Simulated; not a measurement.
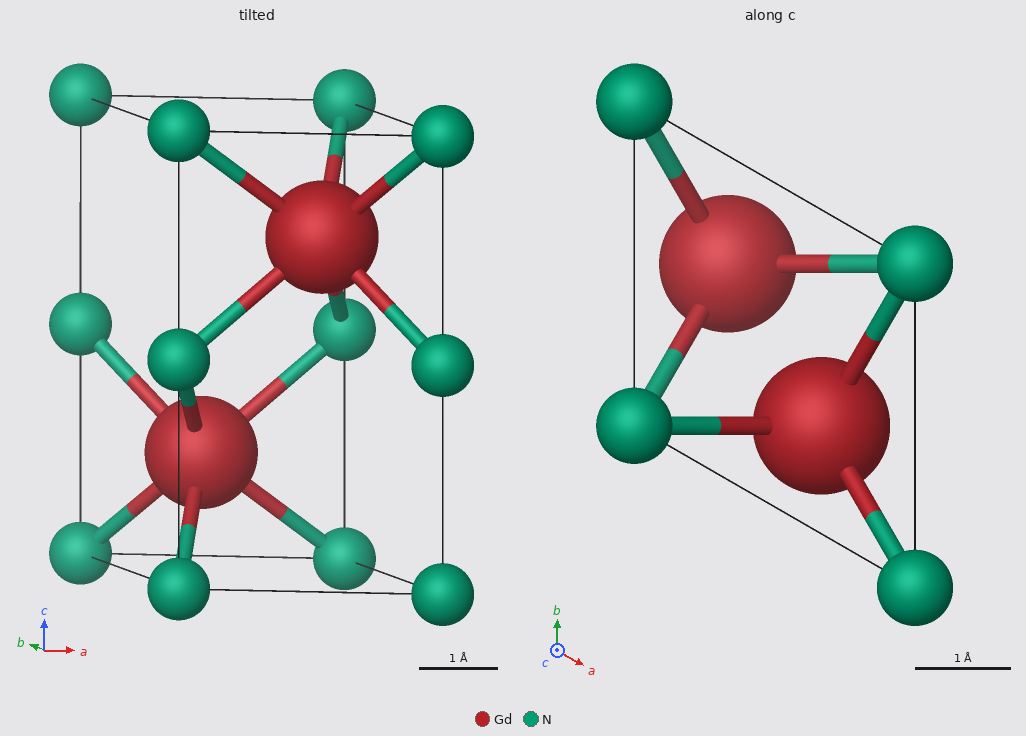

Ball-and-stick representation of a periodic structure, projected slightly off an axis and along the c axis. The parallelepiped is the conventional unit cell.

GdN, anti-NiAs type, space group P6_3/mmc (No. 194), a = 3.437 Å, b = 3.437 Å, c = 5.965 Å, α = 90.00°, β = 90.00°, γ = 120.00°. The model was built from a structure type filled with these elements by a generator (whether the compound takes this form wasn't checked). Earlier steps of the study, as a rule a relaxation of our own, may have changed the cell and positions, so they can lie some per cent off the listed ones. It was the input of a calculation with the program.

This one geometry was computed with an electronic-structure code (DFT, plane waves, PAW) at four levels of theory: LDA, PBE with spin-orbit coupling, PBEsol and r2SCAN.

Q: Which level gives the highest pressure at this volume, and what does that say about its equilibrium volume?

A: Highest: PBE with spin-orbit coupling (-0.2 GPa), which points to the largest equilibrium volume. Lowest, with the smallest volume: LDA (-9.5 GPa). Levels within 0.5 GPa of each other can't be told apart.

Q: How does the band gap change with the level of theory?

A: All levels give a metal.

Q: Collect the results in a table.

A:
| level | cutoff (eV) | k-mesh of the run's cell | gap (eV) | pressure (GPa) | absolute moment (μB/atom) |
| --- | --- | --- | --- | --- | --- |
| LDA | 420 | 10×10×8 | metal | -9.5 | 3.57 |
| PBE with spin-orbit coupling | 420 | 10×10×8 | metal | -0.2 | 3.56 |
| PBEsol | 420 | 10×10×8 | metal | -5.6 | 3.59 |
| r2SCAN | 500 | 10×10×8 | metal | -1.2 | 3.63 |

Gaps are taken on the k-mesh, the band path or extra points of each run.

Wall time of the runs with 4 atoms in the input: LDA single point, 10 s; PBEsol single point, 12 s; r2SCAN single point, 41 s; PBE single point with spin-orbit coupling, 2 min. They ran on 2 threads of Arm Neoverse V2. Launch command: `dft run input.yaml --threads 2 --pin off --max-ram 2662MiB --backend cpu --events-out ev --progress --plain --runs-dir out`. Each time covers all that its run computed. The hosts were shared, and the program was a development build.
